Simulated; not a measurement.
System: AlGa₃N₄, space group I-42m (No. 121) (cell built by us, not taken from a database).

Input file:
```
crystal:
  lattice:
    - [-2.232954127, 2.232954127, 4.4640314328]
    - [2.232954127, -2.232954127, 4.4640314328]
    - [2.232954127, 2.232954127, -4.4640314328]
  atoms:
    - { symbol: Al, position: [0.0, 0.0, 0.0] }
    - { symbol: "N", position: [0.3662030331, 0.3662030331, 0.4877250377] }
    - { symbol: Ga, position: [0.75, 0.25, 0.5] }
    - { symbol: "N", position: [0.1215220045, 0.6337969669, 0.0] }
    - { symbol: Ga, position: [0.5, 0.5, 0.0] }
    - { symbol: "N", position: [0.8784779955, 0.8784779955, 0.5122749623] }
    - { symbol: Ga, position: [0.25, 0.75, 0.5] }
    - { symbol: "N", position: [0.6337969669, 0.1215220045, 0.0] }
kpoints:
  mp_grid: { grid: [6, 6, 6] }
hamiltonian:
  xc: r2scan
scf:
  occupations: { method: fixed }
dielectric: {}
```

Launched with:
```bash
dft run input.yaml --threads 4 --pin off --max-ram 6451MiB --backend cpu --events-out ev --progress --plain --runs-dir out
```

Computed with an electronic-structure code: Born effective charges by linear response at the zone centre, in units of the proton charge, Cartesian axes of the given cell; DFT, r2SCAN, plane waves, PAW. Level: r2SCAN, no spin polarisation.

```
            setting   value
periodic directions       3
         potentials     PAW
        wave cutoff  500 eV
             k mesh   6×6×6
```

Describe the result: the mean Born effective charge of each atom. The cases: Al; N 1; Ga 1; N 2; Ga 2; N 3; Ga 3; N 4.

Ga 1, Ga 2 and Ga 3 share the largest size, 2.65 e, and the charges add up to 0.00 e. The diagonal components of each atom differ by at most 0.14 e. The Born charge xx, in e, is 2.578 for Al, −2.627 for N 1, 2.664 for Ga 1, −2.627 for N 2, 2.602 for Ga 2, −2.627 for N 3, 2.664 for Ga 3 and −2.627 for N 4. The Born charge zz, in e, is 2.554 for Al, −2.625 for N 1, 2.602 for Ga 1, −2.625 for N 2, 2.744 for Ga 2, −2.625 for N 3, 2.602 for Ga 3 and −2.625 for N 4.

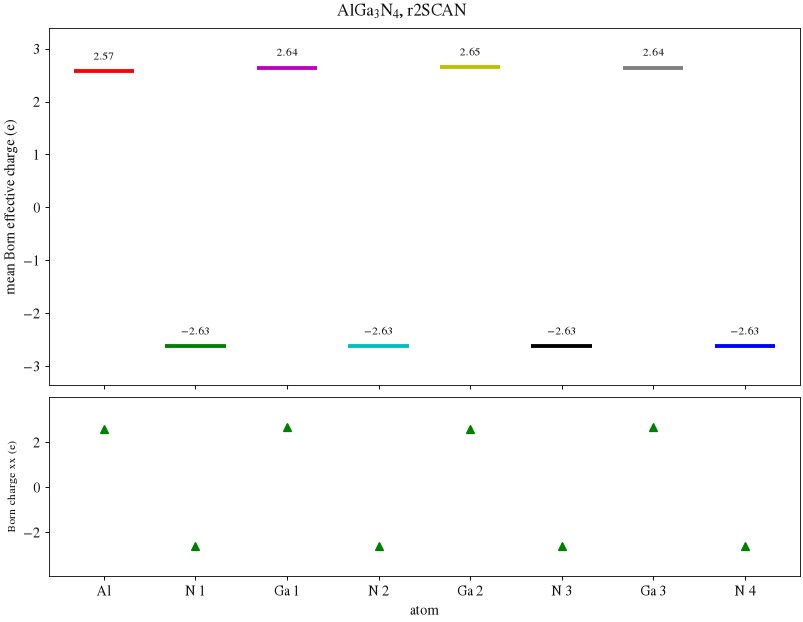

Cost: the run behind this (8 atoms in its input) took 73 s on 4 threads of AMD EPYC 9R45 (Zen 5), with a peak memory of 3 GiB. The host was shared, so the time is rough. The program was a development build.
